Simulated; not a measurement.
Run report: PtSe2, Wannier-function calculation

System: PtSe2 (R3m, 3 atoms in the cell).
Method: maximally localised Wannier functions of PBE bands, plane waves, PAW, no spin polarisation.

The structure was built on a prototype by a generator. The geometry comes from this level: r2scan-rvv10. It belongs to a series of runs on one base structure; here: anion p.

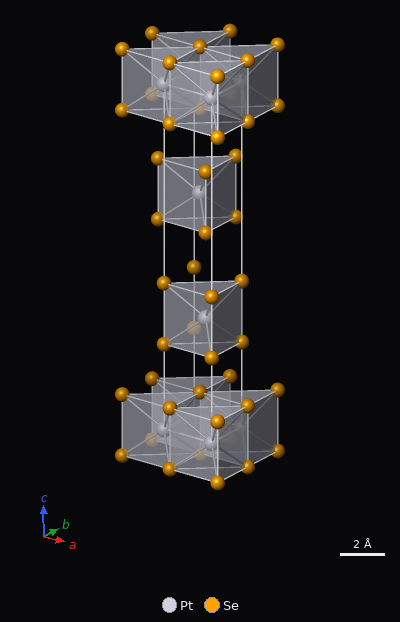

The structure as given in the input (polyhedral view of the cell 3 times as large as that of the calculation, set on its symmetry axes, seen slightly off an axis; polyhedra are completed across the faces of the cell). An atom can appear more than once, as a periodic image.

### Summary

```csv
quantity,value
outcome,converged
space group (tolerance 0.01 Å),R3m (160)
electrons treated,50
free energy,−23461.1327 eV
total spread of the Wannier functions,20.123 Å²
Fermi energy,12.674 eV
band gap,none (metallic)
hardware,"4 threads of Arm Neoverse V2, 24 GiB of memory available, shared host"
wall time,6.3 s (CPU time 24 s)
peak memory,0.48 GiB
```

Warnings of the run: the eigensolver left some states unconverged. Spin–orbit coupling is left out, which matters for Pt.

### The input
```yaml
crystal:
  lattice:
    - [1.8204971913, 1.0510645434, 5.4845021447]
    - [-1.8204971913, 1.0510645434, 5.4845021447]
    - [0.0, -2.1021290869, 5.4845021447]
  atoms:
    - { symbol: Pt, position: [-0.0007636735, -0.0007636735, -0.0007636735] }
    - { symbol: Se, position: [0.4219829424, 0.4219829424, 0.4219829424] }
    - { symbol: Se, position: [0.2454473977, 0.2454473977, 0.2454473977] }
kpoints:
  mp_grid: { grid: [6, 6, 6] }
  band_path:
    path:
      - [[0.0, 0.0, 0.0], [-0.5, -0.5, -0.5], [-0.5, -0.1911512710608, -0.8088487289392]]
      - [[-0.1911512710608, 0.1911512710608, -0.5], [-3.129231022721e-17, -3.129231022721e-17, -0.5], [0.0, 0.0, 0.0], [-5.322901893292e-17, 0.3455756355304, -0.3455756355304]]
      - [[-0.3455756355304, -6.258462045442e-17, -0.6544243644696], [-0.5, -6.258462045442e-17, -0.5], [0.0, 0.0, 0.0]]
    npoints: 10
hamiltonian:
  xc: pbe
scf:
  occupations: { method: fermi_dirac, width: 0.02 }
  n_extra_bands: 6
output:
  forces: false
  stress: false
  eigenvalues: true
  wannier:
    kmesh: [6, 6, 6]
    projections: [{ species: Se, l: p, shell: 4 }]
    minimise: true
    write_hr: true
    conv_tol: 1.0e-08
    max_iter: 3000
  write_density: true
  write_potential: true
  elf: true
  volumetric_format: npy
```

### File wannier.win
```
! dft wannier90 interface
! projections by site (counted from 0) and shell: 1 4P, 2 4P
! states of the run's bands (counted from 1): combinations of 17-27
! their least projectability: 0.6076
num_bands = 6
num_wann  = 6
num_iter  = 2000
conv_tol = 1e-8
conv_window = 5
guiding_centres = true
write_hr = true

begin unit_cell_cart
Ang
       1.8204971912803596       1.0510645434280061        5.484502144703194
      -1.8204971912803596       1.0510645434280061        5.484502144703194
                      0.0      -2.1021290869060127        5.484502144693613
end unit_cell_cart

begin atoms_frac
Pt             -0.0007636735            -0.0007636735            -0.0007636735
Se              0.4219829424             0.4219829424             0.4219829424
Se              0.2454473977             0.2454473977             0.2454473977
end atoms_frac

mp_grid = 6 6 6
```

Launch command:
```bash
dft run input.yaml --threads 4 --pin off --max-ram 3686MiB --backend cpu --events-out ev --progress --plain --runs-dir out
```

### Log
```
basis.fft_grid_basis auto: the FFT boxes are laid along the combinations [[1, -1, 0], [0, 1, 0], [0, -1, 1]] of the cell's own vectors, 3.641, 5.874 and 3.641 Å long. The dense box has 25×40×25 points. Along the cell's own vectors, as sized, it would have 40×40×40, 2.56 times as many. Of the 6 symmetry operations that the crystal satisfies within crystal.symmetry.tolerance (time reversal apart; of a slab, those that keep its plane) the dense box along the cell's own vectors carries 6, and the one as laid loses 4 of those. basis.fft_grid_basis: typed keeps the cell's own vectors: state it where this run's energies or levels are differenced outside the engine with another run's, or held beside a run that keeps those vectors. Those combinations have planes normal to reciprocal vector 3, as the cell's own vectors have. Each planar average written beside output.write_density, output.write_potential has a row for each plane of the box: 25. The volumetric files lie along those combinations, not along the cell's own vectors: a cube or XSF file states them, and fields.json those of NumPy files.
scf.n_extra_bands = 6 over 25 filled bands (N_el = 50.0): the run solves 31 bands
Engine: dft, aarch64-unknown-linux-gnu
Pseudopotentials: kind: paw
Pseudopotential: Pt, paw, valence charge 18, recommended cutoff 420 eV (normal), Pt.paw
Pseudopotential: Se, paw, valence charge 16, recommended cutoff 420 eV (normal), Se.paw
Functional definition: PBE
  parameter kappa = 0.804
  parameter beta = 0.06672455060314922
  exchange = pbe_x(kappa = kappa, mu = beta*pi^2/3)
  correlation = pbe_c(beta = beta)
Crystal: 3 atoms, lattice volume = 62.966 Å³
Basis set: ecut = 420 eV, 1213 PW (Γ), FFT grids on a1−a2, a2, −a2+a3
Bands: 31, of which v1, the nominal top of the filled ones, is band 25 counted from 1 (24 counted from 0)
Symmetry: 6 space group operations
Space group: R3m (ITA 160), of the structure as read, at distance tolerance 4.0e-5 Å
k-points: 32 of 216 (time reversal used)
Non-local potential: Pt, projectors of the file, l = 0: 3, l = 1: 2, l = 2: 2, l = 3: 1
Non-local potential: Se, projectors of the file, l = 0: 2, l = 1: 2, l = 2: 3, l = 3: 1
PAW form: soft (Blöchl's): semilocal exchange-correlation on the pseudo side does not see the compensation charge
PAW one-centre angular grid: Pt, 590 points (default); XC on 64 Gauss nodes
PAW one-centre angular grid: Se, 590 points (default); XC on 64 Gauss nodes
Initial density: superposition of atomic densities (neutral atoms: chi_scale 0, normalization atom), corrected by the library's trained network
Initial wavefunctions: pseudopotential atomic-orbital guess
Functional: x = pbe(κ = 0.804, μ = 0.2195149727645171), c = pbe(β = 0.06672455060314922)
SCF iter   1: F=—  HF=-23461.132000 eV  |F-HF|=—  |Δ(HF+E_count)|=         —  Δρ=5.27e-3  dr2=1.16e-2  ethr=1.77e-3  ⟨swp⟩=6.1  Hψ=4006  notcnv=0
preconditioner: auto → LDOS  [insulator: Δε(μ)=0.086 eV  Ē_g=10.285 eV  σ=0.020 eV  W_gap=0.58  n_scr=22 (ndim 8)  ℏωp=21.9 eV  f_vac=0.030  D(μ)=1.92/eV (n_scr^D=16)  ε∞_Penn≈5.6  β→1.0]
SCF iter   2: F=—  HF=-23461.132991 eV  |F-HF|=—  |Δ(HF+E_count)|=   9.91e-4  Δρ=1.88e-3  dr2=1.36e-3  ethr=2.32e-5  ⟨swp⟩=2.6  Hψ=2160  notcnv=0  defer=37
SCF iter   3: F=—  HF=-23461.132664 eV  |F-HF|=—  |Δ(HF+E_count)|=   3.27e-4  Δρ=4.08e-4  dr2=9.84e-5  ethr=2.72e-6  ⟨swp⟩=2.0  Hψ=1874  notcnv=0  defer=37
SCF iter   4: F=—  HF=-23461.132660 eV  |F-HF|=—  |Δ(HF+E_count)|=   3.33e-6  Δρ=8.74e-5  dr2=5.06e-6  ethr=1.97e-7  ⟨swp⟩=2.0  Hψ=1696  notcnv=0  defer=37
SCF iter   5: F=—  HF=-23461.132662 eV  |F-HF|=—  |Δ(HF+E_count)|=   1.26e-6  Δρ=2.48e-5  dr2=7.79e-7  ethr=1.01e-8  ⟨swp⟩=2.0  Hψ=1460  notcnv=0  defer=37
SCF iter   6: F=-23461.132662 eV  HF=-23461.132662 eV  |F-HF|=1.05e-8  |Δ(HF+E_count)|=   1.31e-7  Δρ=9.22e-6  dr2=5.30e-8  ethr=2.00e-10  ⟨swp⟩=5.1  Hψ=3385  notcnv=0
SCF 1 converged in 6 iterations: F = -23461.132662 eV  dr2 = 5.30e-8
  greatest PAW one-centre occupation: 1.000 electrons in one spin orbital (limit 2), on the Pt atom at site 0 (counted from 0), in its partial waves of l = 0
NSCF: frozen V_eff on 73 k-points
NSCF: frozen V_eff on 34 k-points
WARN: eigensolver did not converge (k=2): 1 band(s) unlocked after 20 sweeps at ethr=1.42e-12 eV (storage-precision floor; scheduled 1.00e-12 eV) (lowest unlocked band 30, counted from 0; max residual 1.26e-5 eV among the unlocked bands, 1.26e-5 eV over every band; other slots of this pass that fall short are told together in one closing line; warning suppressed until the next SCF loop or pass starts)
the Wannier pass solved 34 of the 216 points of its mesh, and has the states at the others by symmetry: states obtained by the crystal's operations at points that were solved too leave a residual of 2.52e-13 eV (read by the count's bands and the next), within 5.56e-6 eV
NSCF: frozen V_eff on 34 k-points
the Wannier pass solved 34 of the 216 points of its mesh, and has the states at the others by symmetry: states obtained by the crystal's operations at points that were solved too leave a residual of 3.74e-13 eV (read by the count's bands and the next), within 5.56e-6 eV
SCF converged after 6 iterations
Free energy (F): -23461.132662 eV
Harris-Foulkes:  -23461.132662 eV  (|F-HF|=1.05e-8)
Internal energy: -23461.130163 eV  (E = F + TS)
E sigma→0 (E₀):  -23461.131412 eV
Entropy (-TS):   -0.002499 eV (-0.833 meV/atom)
Fermi energy:    12.673850 eV
--- Per-component energies (eV) ---
  E_band       = -984.115816
  E_kinetic    = 873.263438
  E_local      = -6880.772295  (includes V_loc(G=0)·N_el)
  E_nonlocal   = -987.890252
  E_hartree    = 3182.324247
  E_xc         = -469.356362
  E_vxc        = -498.129341  (∫ρ·V_xc dr)
  E_paw        = -13279.072283  (= ΣΔE_a)
  E_vpaw       = 144.762271  (= ΣTr[D̂ρ^β])
  E_aug_tail   = -0.000997  (compensation charges beyond the density's cutoff)
  E_ewald      = -5899.625657
  E_smearing   = -0.002499  (= −TS)
  E_closure    = 0.000000  (closes the sum)
  Σ components = -23461.132662   (vs F -23461.132662, Δ=0.00e0)
--- Band table (eV; the first three rows and the last of 32) ---
  k-point 0: bands = ["-86.2779", "-40.7245", "-40.4219", "-40.4219", "-36.1464", "-36.1418", "-36.1418", "-36.1263", "-36.1263", "-36.0588", "-36.0529", "-36.0529", "-36.0317", "-36.0317", "-2.9486", "-0.4436", "5.2124", "7.5754", "7.5754", "8.2351", "8.2351", "9.8596", "12.7600", "12.7600", "13.2854", "13.5341", "13.5341", "15.0762", "18.5101", "20.5881", "20.5881"]
  k-point 1: bands = ["-86.2779", "-40.7242", "-40.4253", "-40.4229", "-36.1463", "-36.1419", "-36.1418", "-36.1263", "-36.1261", "-36.0587", "-36.0529", "-36.0529", "-36.0317", "-36.0315", "-2.6838", "-0.4177", "5.5475", "7.1882", "7.8229", "8.0013", "8.1501", "9.6613", "11.3031", "12.2868", "12.8253", "13.1266", "14.0374", "16.5083", "19.0671", "19.9113", "21.2300"]
  k-point 2: bands = ["-86.2777", "-40.7237", "-40.4322", "-40.4248", "-36.1460", "-36.1421", "-36.1417", "-36.1263", "-36.1257", "-36.0585", "-36.0530", "-36.0528", "-36.0317", "-36.0310", "-2.0623", "-0.3665", "5.8655", "6.6846", "7.5348", "7.9008", "8.5548", "9.2106", "10.3812", "11.1516", "11.8901", "13.2184", "14.1570", "16.4711", "18.1707", "19.1837", "22.4004"]
  k-point 31: bands = ["-86.2779", "-40.7245", "-40.4219", "-40.4219", "-36.1464", "-36.1419", "-36.1419", "-36.1263", "-36.1263", "-36.0588", "-36.0529", "-36.0529", "-36.0317", "-36.0317", "-2.3724", "-1.5137", "7.0521", "7.5214", "7.5214", "8.2919", "8.2919", "9.8355", "10.5252", "13.0176", "13.0176", "13.3034", "13.3034", "15.9164", "18.7800", "20.1000", "20.1000"]
Wannier search: line search 1 of at most 3000: gauge-dependent spread (as the search counts it) 0.5449020 Å², largest recent change 1.3e-1 Å² and fall left 8.5e-5 Å² against conv_tol 1.0e-8 Å², 0 stops escaped
WARN: [file] 136 periodic images of 134 elements of H(R) lie 4.88e-4 to 1.95e-3 Å beyond their element's nearest image, near the 9.77e-4 Å window within which an element is shared among its images; whether they share it moves the interpolated H(k) by 5.3e-2 eV (Frobenius norm, root mean square over the Brillouin zone); at the model's own mesh points H(k) does not change
```

### File rho_z.tsv
```
# z_ang	rho[e/angstrom^3]
# format = dft-planar-average/11
# lattice	1.820497191	1.051064543	5.484502145
# lattice	-1.820497191	1.051064543	5.484502145
# lattice	0.000000000	-2.102129087	5.484502145
# sites	3
# site	78	0.000000000	0.000000000	-0.012565107
# site	34	0.000000000	-0.000000000	6.943099058
# site	34	0.000000000	-0.000000000	4.038470337
0.000000	9.094675e-1
0.234942	9.362678e-1
0.469885	9.501351e-1
0.704827	9.935392e-1
0.939770	1.101031e0
1.174712	1.247048e0
1.409654	1.335941e0
1.644597	1.308876e0
1.879539	1.236868e0
2.114482	1.220049e0
2.349424	1.227368e0
2.584367	1.134699e0
2.819309	9.061037e-1
3.054251	6.366867e-1
3.289194	4.258746e-1
3.524136	2.991963e-1
3.759079	2.367424e-1
3.994021	2.151205e-1
4.228963	2.247804e-1
4.463906	2.697512e-1
4.698848	3.559928e-1
4.933791	4.769668e-1
5.168733	6.136308e-1
5.403675	7.435686e-1
5.638618	8.461996e-1
```

### File v_z.tsv
```
# z_ang	v_es[eV]	v_tot[eV]
# format = dft-planar-average/11
# xc	pbe
# density_cutoff_ev	1680
# datasets	Pt=:simpson_from_first_knot:soft	Se=:simpson_from_first_knot:soft
# lattice	1.820497191	1.051064543	5.484502145
# lattice	-1.820497191	1.051064543	5.484502145
# lattice	0.000000000	-2.102129087	5.484502145
# sites	3
# site	78	0.000000000	0.000000000	-0.012565107
# site	34	0.000000000	-0.000000000	6.943099058
# site	34	0.000000000	-0.000000000	4.038470337
0.000000	4.215647e0	-7.252167e0
0.234942	3.588957e0	-8.258898e0
0.469885	3.479185e0	-8.671013e0
0.704827	3.706158e0	-8.668613e0
0.939770	4.105641e0	-8.396282e0
1.174712	4.708168e0	-7.810177e0
1.409654	5.500998e0	-6.943088e0
1.644597	6.299918e0	-6.005000e0
1.879539	6.923502e0	-5.176544e0
2.114482	7.398487e0	-4.421200e0
2.349424	7.872982e0	-3.590775e0
2.584367	8.462638e0	-2.582148e0
2.819309	9.241291e0	-1.331568e0
3.054251	1.014810e1	8.500845e-2
3.289194	1.097642e1	1.407879e0
3.524136	1.160612e1	2.459646e0
3.759079	1.213286e1	3.306819e0
3.994021	1.255681e1	3.920362e0
4.228963	1.258734e1	3.978037e0
4.463906	1.196608e1	3.210407e0
4.698848	1.080566e1	1.747739e0
4.933791	9.403342e0	-7.475995e-2
5.168733	7.967028e0	-2.003930e0
5.403675	6.592733e0	-3.901269e0
5.638618	5.293865e0	-5.713731e0
```

### File wannier.spreads.toml
```
omega_i_ang2 = 19.578061858850873
omega_d_ang2 = 0.07155041886256885
omega_od_ang2 = 0.4730509752377092
omega_total_ang2 = 20.122663252951153
least_projectability = 0.6076483242594591
b_vectors_match_mmn = true
n_iter = 91
converged = true
rejected_fitted_steps = 2

[[wannier]]
r = [-0.01918356951696672, -0.03423408701757027, 4.2008227052457245]
spread = 3.1694749136336

[[wannier]]
r = [0.020924732108749594, 0.03327944590910115, 4.200804945971003]
spread = 3.1695338630742462

[[wannier]]
r = [0.028583683155110833, -0.01756674584650096, 6.770029944465077]
spread = 3.3563267751096078

[[wannier]]
r = [-0.029359238652643636, 0.017960070054427596, 6.770296304986119]
spread = 3.3588700432246625

[[wannier]]
r = [-0.0003939061967507673, 0.00022056307314689447, 4.031993196956673]
spread = 3.5134470756980143

[[wannier]]
r = [-0.00005951268405358487, 0.00003230611033991966, 6.926065454112994]
spread = 3.555010582211011

[[curvature_check]]
after_line_search = 9
omega_tilde_before_ang2 = 0.5446133048241049
krylov_steps = 30
lowest_ritz_value_ang2 = -0.00014229231828340717
residual_ang2 = 1.8233619051475107e-18
settled = true
first_negative_step = 5
curvature_along_ang2 = -0.00014238760003806468
angle_rad = 0.06490971414337346
omega_tilde_after_ang2 = 0.5446128872779213
outcome = "escaped"

[[curvature_check]]
after_line_search = 91
omega_tilde_before_ang2 = 0.5446013941002781
krylov_steps = 25
lowest_ritz_value_ang2 = 4.5400136408848625e-5
residual_ang2 = 3.970544471719024e-13
settled = true
outcome = "no-negative-curvature"
```

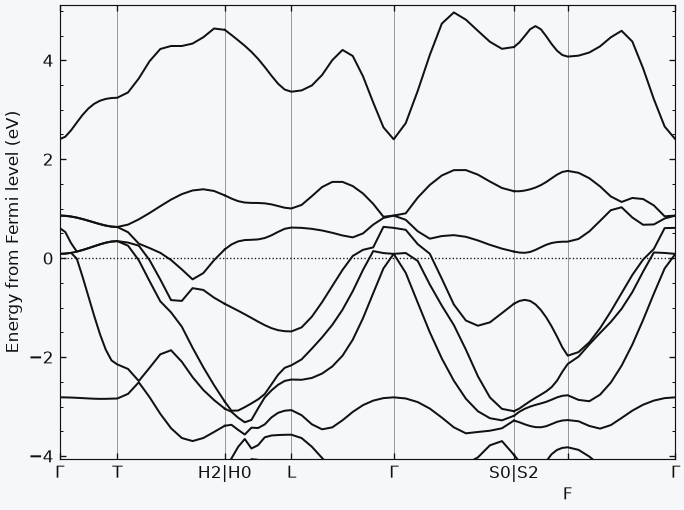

Band structure along Γ–T–H2|H0–L–Γ–S0|S2–F–Γ, with energies from the Fermi level. Bands cross the Fermi level: a metal at this level of theory.

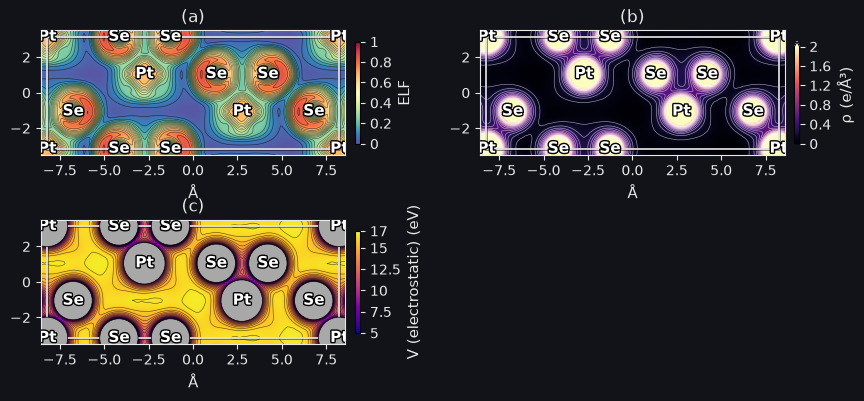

(a) ELF; (b) valence pseudo-density; (c) electrostatic potential (local pseudopotential plus Hartree) felt by an electron on the (110) plane of the conventional cell. Grey discs, where drawn, cover atomic cores. Pt–Se (2.54 Å): ρ is about 0.53 e/Å³ halfway; the ELF is about 0.40 at the midpoint. Away from the nuclei the density in this plane falls to 0.02 e/Å³ at its lowest. The strong features right at Pt lie inside the PAW spheres (semicore, d or f shells) and say nothing about bonding. Outside the cores the potential energy rises away from the atoms and is highest about 2.4 Å from the nearest atoms; outside the discs it spans about 11 eV, and its zero is arbitrary. The plotted fields are those of the smooth pseudo-waves, so they aren't physical inside the PAW spheres.

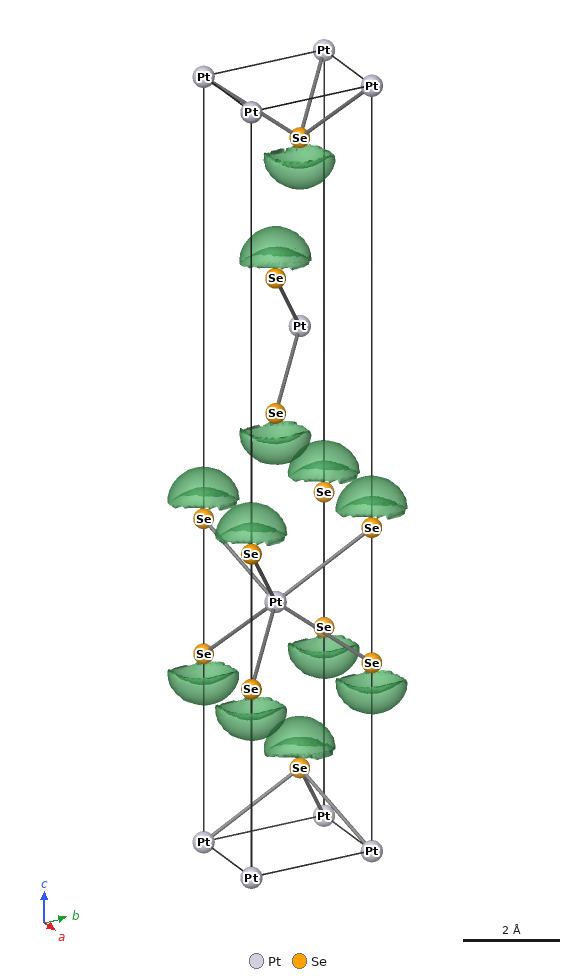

Isosurface of the ELF at 0.8 (green), seen slightly off an axis. Core shells and regions of very low density are left out. Sticks mark near contacts. The outline is the cell set on symmetry axes. Along the contacts the grid gives the following. Pt–Se (2.54 Å): the ELF is about 0.40 at the midpoint.
